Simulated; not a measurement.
Input file:

```
crystal:
  lattice:
    - [4.8168571979, 0.0, 0.0]
    - [-2.408428599, 4.1715206998, 0.0]
    - [0.0, 0.0, 8.513609953]
  atoms:
    - { symbol: Cs, position: [0.0, 0.0, 0.0] }
    - { symbol: Cs, position: [0.0, 0.0, 0.5] }
    - { symbol: Cl, position: [0.3333333333, 0.6666666667, 0.25] }
    - { symbol: Cl, position: [0.6666666667, 0.3333333333, 0.75] }
kpoints:
  mp_grid: { grid: [6, 6, 4] }
  band_path:
    path:
      - [0.0, 0.0, 0.0]
      - [0.5, 0.0, 0.0]
      - [0.3333333333, 0.3333333333, 0.0]
      - [0.0, 0.0, 0.5]
      - [0.5, 0.0, 0.5]
      - [0.3333333333, 0.3333333333, 0.5]
    npoints: 1
hamiltonian:
  xc: lda
scf:
  occupations: { method: fixed }
  n_extra_bands: 5
output:
  forces: true
  stress: true
  eigenvalues: true
  write_density: true
  write_potential: true
  elf: true
  volumetric_format: npy
```

Run with:

```sh
dft run input.yaml --threads 2 --pin off --max-ram 2211MiB --backend cpu --events-out ev --progress --plain --runs-dir out
```

Below, planes, directions and counts refer to the conventional cell (a = 4.82 Å, b = 4.82 Å, c = 8.51 Å, α = 90.00°, β = 90.00°, γ = 120.00°).

Space group P6₃/mmc; started from the NiAs prototype, which need not be the ambient phase.

Theory: DFT, LDA, plane waves, PAW.

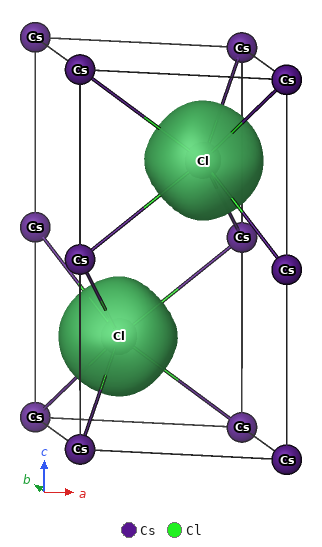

CsCl. Isosurface of the electron localisation function at 0.7 (green), seen slightly off an axis. Only the valence region is drawn (cores and ρ < 0.01 e/Å³ removed). Sticks mark near contacts.

In a PAW calculation such maps are meaningful between the atoms, not at the nuclei.

What do the ELF domains correspond to?

Answer. The ELF exceeds this value in two regions wrapped around Cl (the valence shell of each), counted in one cell of 4 atoms. Regions shared between cells count once. Along the contacts the grid gives the following. Cs–Cl (3.50 Å): the ELF is about 0.05 at the midpoint (a closed-shell, largely ionic contact).

Timing: the LDA single point behind this (4 atoms in its input) needed 2.9 s (wall time) on 2 threads of Arm Neoverse V1, with a peak memory of 0.4 GiB. The host was shared, and the program was a development build.
